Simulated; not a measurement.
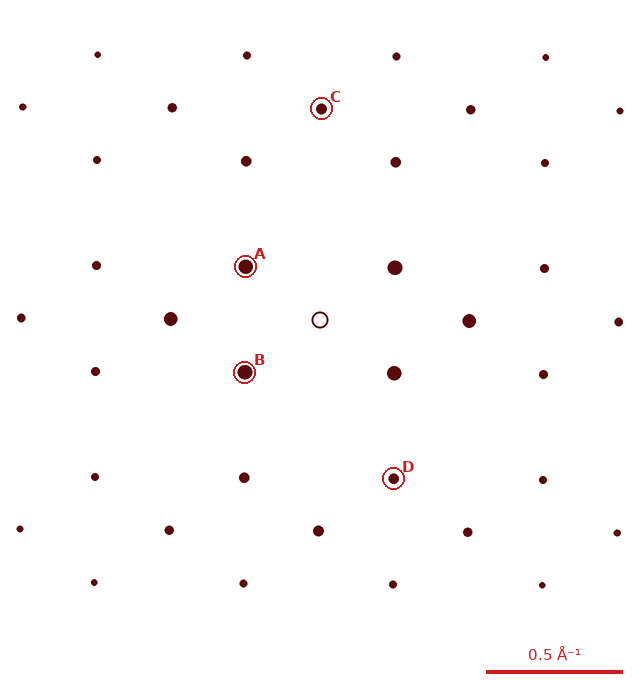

Computed electron diffraction pattern, 200 kV, single scattering only, B = 1 Å². The zone axis points towards the electron source and the pattern is seen from the source side.

The sample is Co, space group Fd-3m (No. 227), a = 5.14 Å. Structure: the end point of a relaxation with the program, DFT, RPBE, plane waves (420 eV) with PAW, scalar-relativistic; the starting structure was generated, so it need not be a known form of this composition.

```cif
data_structure
_symmetry_space_group_name_H-M 'Fd-3m:1'
_symmetry_Int_Tables_number 227
_cell_length_a 5.1391
_cell_length_b 5.1391
_cell_length_c 5.1391
_cell_angle_alpha 90.000
_cell_angle_beta 90.000
_cell_angle_gamma 90.000
_cell_volume 135.72
loop_
_atom_site_label
_atom_site_type_symbol
_atom_site_symmetry_multiplicity
_atom_site_Wyckoff_symbol
_atom_site_fract_x
_atom_site_fract_y
_atom_site_fract_z
_atom_site_occupancy
Co1 Co 8 b 0.25000 0.25000 0.75000 1
```

Spot A is indexed -1 1 -1 and spot B -1 1 1.

> What are the indices of the remaining marked spots?

C = 2A − 2B = 0 0 -4 (d = 1.285 Å). D = −2A + B = 1 -1 3 (d = 1.549 Å).

> Give [uvw].

The cross product of A and B is parallel to [110]; every spot obeys hu + kv + lw = 0.

Timing: the RPBE relaxation behind this (2 atoms in its input) took 1.7 min of wall time on 2 threads of Intel Xeon Platinum 8175M (Skylake/Cascade Lake). The host was shared with other jobs. The program was a development build.
